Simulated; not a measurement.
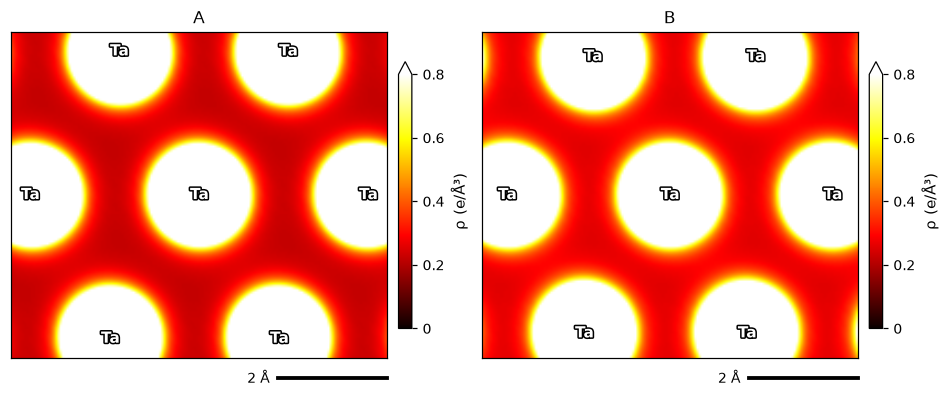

Ta. The valence electron density of two cells that differ in size, on the (11̄0) plane of each (indices in the axes of the calculation cell), at one length scale and on one colour scale: A has 21.3 Å³ an atom and B 19.0.

Level of theory: DFT, RPBE, plane waves (420 eV) with PAW, scalar-relativistic.

The density is the valence pseudo-density of a PAW calculation; it isn't the true density close to the nuclei.

The larger cell:

```
Ta
1.0
    -3.67428    3.67416    1.51077
     3.67416   -3.67428    1.51077
     1.91890    1.91890   -1.51099
Ta
2
Direct
  0.99994 0.00006 0.00000
  0.75006 0.24994 0.50000
```

The smaller cell: a = 5.211 Å, b = 5.211 Å, c = 2.991 Å, α = 97.81°, β = 97.81°, γ = 147.58°.

Q: What changes from the larger cell to the smaller?

A: From the larger cell to the smaller, the shortest Ta–Ta contact goes from 3.02 to 2.91 Å, and the density at its midpoint from 0.26 to 0.3 e/Å³.

Of two timed runs behind this (inputs of 2 atoms), the shorter needed 20 s of wall time and the longer 44 s, on 2 threads (processor not recorded). For example: RPBE equation of state, 20 s. The program was a development build.
